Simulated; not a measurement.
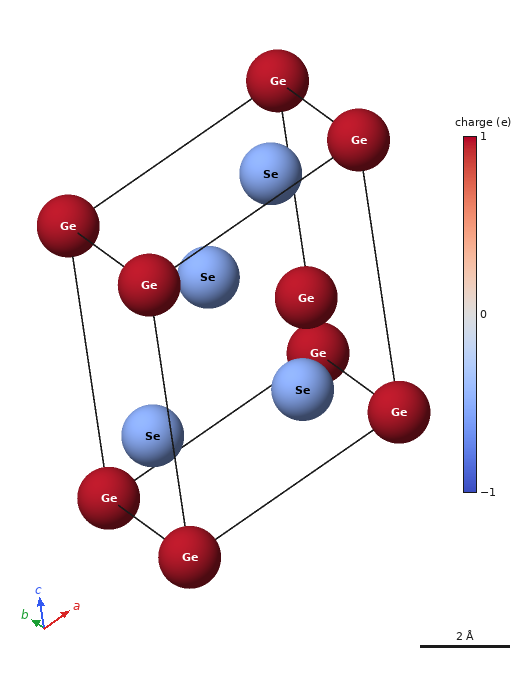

Shown here is a spheres-only view of the crystal, taken slightly off an axis. The parallelepiped is the simulation cell. The atoms of this GeSe2 cell are coloured by their Bader charge.

Method used: unnamed code, DFT, PAW plane waves, PBE, spin-orbit. It ran with a 420 eV plane-wave basis, k-grid 5×5×5, Fermi-Dirac smearing of 0.1 eV, no moments seeded, so the run stays non-magnetic, spinor wavefunctions.

**Interpret the colouring.**

Most positive: Ge; most negative: Se. Charges: about Ge +1.0 e; Se -0.5 e.

Note that this is a generated cell, made by putting these elements into a known structure type (the compound may or may not exist in this form), and that it hasn't been relaxed. It was run through an electronic-structure code as a DFT input.

At this level of theory the cell isn't at rest (compressed, at 4 GPa and force components up to 0.7 eV/Å), so its distances can differ from those at equilibrium, the more so the softer the solid.

Cost: the run behind this (6 atoms in its input) took 6.3 min on 2 threads (processor not recorded). The program was a development build.
